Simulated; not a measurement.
**What a change does: single-point calculation on Ta**

System: Ta (P6₃/mmc, 2 atoms in the cell).
Method of run 1: DFT r2SCAN, scalar-relativistic, plane waves, PAW, no spin polarisation.

The structure was built on a prototype by a generator; it need not be a known phase. Text and figures count atoms from 1; the logs count them from 0 in places.

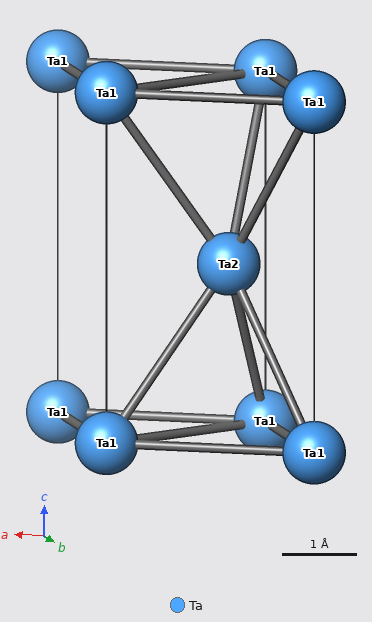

Figure 1. The input geometry (ball-and-stick view of the cell of the calculation, seen at an oblique angle; atoms are numbered from 1 in the order of the input). Near neighbours in the crystal (not all of them lie inside the picture): Ta has 12 Ta at 2.94 Å.

### Input file, run 1
```yaml
crystal:
  lattice:
    - [2.942246, 0.0, 0.0]
    - [-1.471123, 2.54806, 0.0]
    - [0.0, 0.0, 4.804668]
  atoms:
    - { symbol: Ta, position: [0.0, 0.0, 0.0] }
    - { symbol: Ta, position: [0.33333333, 0.66666667, 0.5] }
basis:
  ecutwfc: 500
kpoints:
  mp_grid: { grid: [6, 6, 4] }
hamiltonian:
  xc: r2scan
scf:
  occupations: { method: gaussian, width: 0.1 }
output:
  forces: true
  stress: true
  eigenvalues: true
```

Command:
```bash
dft run input.yaml --threads 1 --pin off --max-ram 2560MiB --backend cpu --events-out ev --progress --plain --runs-dir out
```

Hardware: 1 thread of AMD EPYC (Zen 3), 189 GiB of memory available, shared host.

### Output, shortened to warnings, some set-up lines, iterations and results (run 1)
```
Basis set: ecut = 500 eV, 941 PW (Γ), exchange–correlation on 96×96×144 points (64 copies of the dense FFT grid, shifted against one another)
Symmetry: 24 space group operations
k-points: 21 of 144
Initial density: superposition of atomic densities (neutral atoms: chi_scale 0, normalization atom), corrected by the library's trained network
[...]
SCF iter   1: F=—  HF=-19887.858006 eV  |F-HF|=—  |Δ(HF+E_count)|=         —  Δρ=9.86e-3  dr2=1.62e-2  dr2_τ=3.34e-2  ethr=1.77e-3  ⟨swp⟩=5.4  Hψ=1739  notcnv=0
SCF iter   2: F=—  HF=-19887.891132 eV  |F-HF|=—  |Δ(HF+E_count)|=   3.31e-2  Δρ=5.10e-3  dr2=2.91e-3  dr2_τ=5.18e-4  ethr=6.23e-5  ⟨swp⟩=2.1  Hψ=645  notcnv=0  defer=1
SCF iter   3: F=—  HF=-19887.893357 eV  |F-HF|=—  |Δ(HF+E_count)|=   2.22e-3  Δρ=1.18e-3  dr2=1.50e-4  dr2_τ=4.05e-5  ethr=1.12e-5  ⟨swp⟩=2.1  Hψ=463  notcnv=0  defer=1
SCF iter   4: F=—  HF=-19887.893492 eV  |F-HF|=—  |Δ(HF+E_count)|=   1.36e-4  Δρ=9.69e-5  dr2=1.61e-6  dr2_τ=3.39e-7  ethr=5.78e-7  ⟨swp⟩=2.5  Hψ=528  notcnv=0  defer=1
SCF iter   5: F=—  HF=-19887.893495 eV  |F-HF|=—  |Δ(HF+E_count)|=   2.50e-6  Δρ=1.94e-5  dr2=5.01e-8  dr2_τ=1.37e-8  ethr=6.20e-9  ⟨swp⟩=2.0  Hψ=577  notcnv=0  defer=1
SCF iter   6: F=-19887.893495 eV  HF=-19887.893495 eV  |F-HF|=5.93e-10  |Δ(HF+E_count)|=   4.86e-8  Δρ=2.78e-6  dr2=1.18e-9  dr2_τ=6.63e-10  ethr=1.93e-10  ⟨swp⟩=2.9  Hψ=1372 …
SCF 1 converged in 6 iterations: F = -19887.893495 eV  dr2 = 1.18e-9
SCF converged after 6 iterations
Free energy (F): -19887.893495 eV
Harris-Foulkes:  -19887.893495 eV  (|F-HF|=5.93e-10)
Internal energy: -19887.883079 eV  (E = F + TS)
E sigma→0 (E₀):  -19887.888287 eV
Entropy (-TS):   -0.010416 eV (-5.208 meV/atom)
Fermi energy:    19.069209 eV
--- Per-component energies (eV) ---
  E_band       = -231.144161
  E_kinetic    = 734.937916
  E_local      = -1096.768075  (includes V_loc(G=0)·N_el)
  E_nonlocal   = 30.129858
  E_hartree    = 381.597838
  E_xc         = -408.949107
  E_vxc        = -444.295138  (∫ρ·V_xc dr)
  E_paw        = -16845.968720  (= ΣΔE_a)
  E_vpaw       = -240.790076  (= ΣTr[D̂ρ^β])
  E_aug_tail   = 0.000159  (compensation charges beyond the density's cutoff)
  E_vtau       = 22.445075  (kinetic-family band-sum trace: ∫τ·v_τ [+ j·A + Jᵃ·Aᵃ] dr)
  E_ewald      = -2681.350385
  E_core_change = -1.512561  (= ΣΔE_core)
  E_smearing   = -0.010416  (= −TS)
  E_closure    = 0.000000  (closes the sum)
  Σ components = -19887.893495   (vs F -19887.893495, Δ=0.00e0)
--- Forces (eV/Å), atoms counted from 1 ---
  atom   1  Ta    -0.00000000     0.00000000     0.00000000
  atom   2  Ta     0.00000000    -0.00000000    -0.00000000
  max |Σ_I F_I| component: 4.63e-17 eV/Å
--- Stress (GPa, compression-positive) ---
        0.988859       0.000000      -0.000000
       -0.000000       0.988859       0.000000
       -0.000000       0.000000      13.946672
  P = ⅓ Tr σ = 5.3081 GPa (53.081 kbar)
```

For run 2 the input was changed thus:
```diff
-    - [2.942246, 0.0, 0.0]
-    - [-1.471123, 2.54806, 0.0]
-    - [0.0, 0.0, 4.804668]
+    - [2.8870494022, 0.0, 0.0]
+    - [-1.4435247011, 2.5002581243, 0.0]
+    - [0.0, 0.0, 5.1207178187]
-    - { symbol: Ta, position: [0.33333333, 0.66666667, 0.5] }
+    - { symbol: Ta, position: [0.3333333333, 0.6666666667, 0.5] }
-  mp_grid: { grid: [6, 6, 4] }
+  mp_grid: { grid: [30, 30, 20] }
```

What does this change do to the results?

With the same functional and potentials, run 2 lies 69.8 meV per atom lower (other lines of the input change too). The pressure goes from 5.31 to 0.08 GPa. The volume per atom goes from 18.01 to 18.48 Å³. The number of SCF iterations is the same. The irreducible k-points go from 21 to 1001. The plane waves at Γ go from 941 to 931. On the same kind of shared host run 2 took about 29 times as long.

### Output, shortened to warnings, some set-up lines, iterations and results (run 2)
```
Basis set: ecut = 500 eV, 931 PW (Γ), exchange–correlation on 96×96×160 points (64 copies of the dense FFT grid, shifted against one another)
Symmetry: 24 space group operations
k-points: 1001 of 18000
Initial density: superposition of atomic densities (neutral atoms: chi_scale 0, normalization atom), corrected by the library's trained network
[...]
SCF iter   1: F=—  HF=-19888.000380 eV  |F-HF|=—  |Δ(HF+E_count)|=         —  Δρ=8.38e-3  dr2=1.20e-2  dr2_τ=3.12e-2  ethr=1.77e-3  ⟨swp⟩=5.4  Hψ=82967  notcnv=0
SCF iter   2: F=—  HF=-19888.031602 eV  |F-HF|=—  |Δ(HF+E_count)|=   3.12e-2  Δρ=5.40e-3  dr2=4.99e-3  dr2_τ=5.42e-4  ethr=4.61e-5  ⟨swp⟩=2.1  Hψ=30801  notcnv=0
SCF iter   3: F=—  HF=-19888.033086 eV  |F-HF|=—  |Δ(HF+E_count)|=   1.48e-3  Δρ=6.74e-4  dr2=1.03e-4  dr2_τ=2.83e-5  ethr=1.92e-5  ⟨swp⟩=2.0  Hψ=21972  notcnv=0
SCF iter   4: F=—  HF=-19888.033122 eV  |F-HF|=—  |Δ(HF+E_count)|=   3.60e-5  Δρ=2.72e-4  dr2=1.98e-5  dr2_τ=1.13e-6  ethr=3.98e-7  ⟨swp⟩=2.7  Hψ=28294  notcnv=0
SCF iter   5: F=—  HF=-19888.033128 eV  |F-HF|=—  |Δ(HF+E_count)|=   5.93e-6  Δρ=5.52e-5  dr2=6.60e-7  dr2_τ=7.36e-8  ethr=7.60e-8  ⟨swp⟩=2.6  Hψ=22480  notcnv=0
SCF iter   6: F=-19888.033128 eV  HF=-19888.033128 eV  |F-HF|=4.52e-8  |Δ(HF+E_count)|=   3.66e-7  Δρ=1.72e-5  dr2=5.33e-8  dr2_τ=6.58e-9  ethr=3.85e-10  ⟨swp⟩=6.2  Hψ=78807  …
SCF 1 converged in 6 iterations: F = -19888.033128 eV  dr2 = 5.33e-8
SCF converged after 6 iterations
Free energy (F): -19888.033128 eV
Harris-Foulkes:  -19888.033128 eV  (|F-HF|=4.52e-8)
Internal energy: -19888.021141 eV  (E = F + TS)
E sigma→0 (E₀):  -19888.027135 eV
Entropy (-TS):   -0.011987 eV (-5.993 meV/atom)
Fermi energy:    18.413325 eV
--- Per-component energies (eV) ---
  E_band       = -245.977654
  E_kinetic    = 733.123110
  E_local      = -1132.094799  (includes V_loc(G=0)·N_el)
  E_nonlocal   = 29.826411
  E_hartree    = 392.348561
  E_xc         = -408.316655
  E_vxc        = -443.427872  (∫ρ·V_xc dr)
  E_paw        = -16845.735015  (= ΣΔE_a)
  E_vpaw       = -240.518828  (= ΣTr[D̂ρ^β])
  E_aug_tail   = 0.000159  (compensation charges beyond the density's cutoff)
  E_vtau       = 22.418407  (kinetic-family band-sum trace: ∫τ·v_τ [+ j·A + Jᵃ·Aᵃ] dr)
  E_ewald      = -2655.660353
  E_core_change = -1.512561  (= ΣΔE_core)
  E_smearing   = -0.011987  (= −TS)
  E_closure    = 0.000000  (closes the sum)
  Σ components = -19888.033128   (vs F -19888.033128, Δ=0.00e0)
--- Forces (eV/Å), atoms counted from 1 ---
  atom   1  Ta    -0.00000000    -0.00000000     0.00000000
  atom   2  Ta    -0.00000000     0.00000000    -0.00000000
  max |Σ_I F_I| component: 1.62e-17 eV/Å
--- Stress (GPa, compression-positive) ---
        0.111356       0.000000      -0.000000
       -0.000000       0.111356       0.000000
       -0.000000       0.000000       0.030542
  P = ⅓ Tr σ = 0.0844 GPa (0.844 kbar)
```

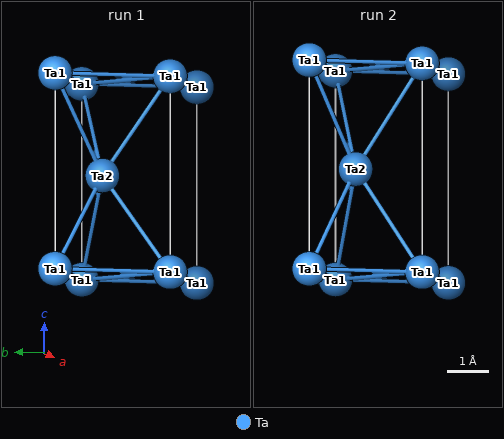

Figure 2. The two input geometries at one scale (ball-and-stick view of the cell of the calculation, seen at an oblique angle). No atom moves by more than 0.005 Å relative to the cell. Cell: a = b 2.942 → 2.887 Å (−1.9 %), c 4.805 → 5.121 Å (+6.6 %). Volume +2.6 %. Among the contacts that change: Ta1–Ta2 2.942 → 3.055 Å, Ta1–Ta1 2.942 → 2.887 Å.

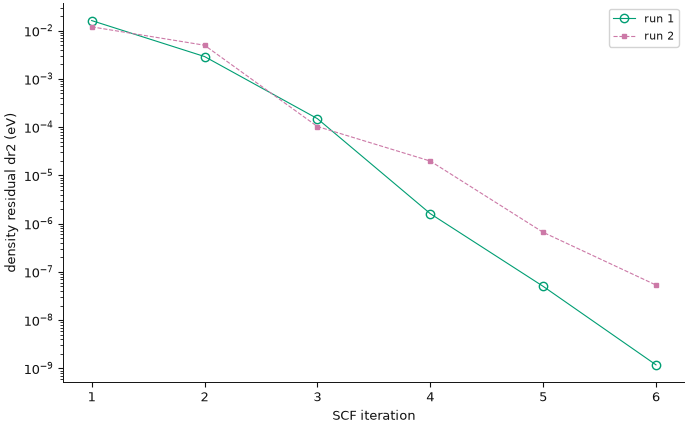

Figure 3. Convergence of the two runs: density residual dr2 against the SCF iteration. Run 1 takes 6 iterations in all, and run 2 takes 6.

### The two runs side by side

```tsv
quantity	run 1	run 2
outcome	converged	converged
free energy per atom (eV)	−9943.9467	−9944.0166
energy per atom, smearing taken to zero (eV)	−9943.9441	−9944.0136
gap on the mesh (eV)	0.00	0.00
pressure (GPa)	5.31	0.08
volume per atom (Å³)	18.01	18.48
largest force (eV/Å)	0.000	0.000
SCF iterations	6	6
irreducible k-points	21	1001
plane waves at Γ	941	931
wall time (shared host)	4.5 s	2.2 min
```

For both runs: Spin–orbit coupling is left out, which matters for Ta.
